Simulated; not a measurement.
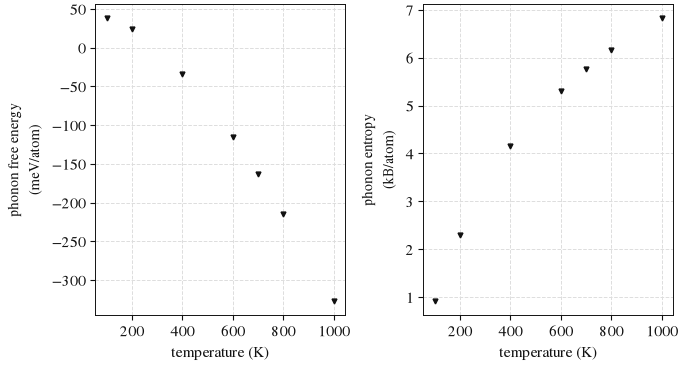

The figure shows the phonon free energy and phonon entropy against temperature for SrO, space group Fm-3m (No. 225) (cell built by us, not taken from a database).

Structure:
```cif
data_structure
_symmetry_space_group_name_H-M 'P 1'
_symmetry_Int_Tables_number 1
_cell_length_a 3.6220
_cell_length_b 3.6220
_cell_length_c 3.6220
_cell_angle_alpha 60.000
_cell_angle_beta 60.000
_cell_angle_gamma 60.000
_cell_volume 33.60
loop_
_atom_site_label
_atom_site_type_symbol
_atom_site_fract_x
_atom_site_fract_y
_atom_site_fract_z
_atom_site_occupancy
Sr1 Sr 0.50000 0.50000 0.50000 1
O1 O 0.00000 0.00000 0.00000 1
```

How it was computed, with an electronic-structure code: plane-wave density functional theory, PAW datasets, Gaussian smearing 0.05 eV: harmonic lattice thermodynamics at fixed volume from displacements in the supercell given; kB is Boltzmann's constant. Level: PBEsol, no spin polarisation.

| setting | value |
| --- | --- |
| PAW set | soft_2 |
| wave cutoff | 420 eV |
| symmetry use | detected |
| k mesh of unit cell | 9×9×9 |
| supercell | (3, 3, 3) |

The points at temperature 300 K, 500 K and 900 K are left out of the plot. What values does the calculation give there?

```tsv
temperature (K)	phonon free energy (meV/atom)	phonon entropy (kB/atom)
300	-1	3.350
500	-72	4.786
900	-269	6.509
```

Cost: the PBEsol phonon run behind this needed 49 s (wall time) on 4 threads of Intel Xeon 6975P-C (Granite Rapids), with a peak memory of 4.5 GiB. Launch command: `dft run input.yaml --threads 4 --pin off --max-ram 8192MiB --backend cpu --events-out ev --progress --plain --runs-dir out`. The host was shared with other jobs. The program was a development build.
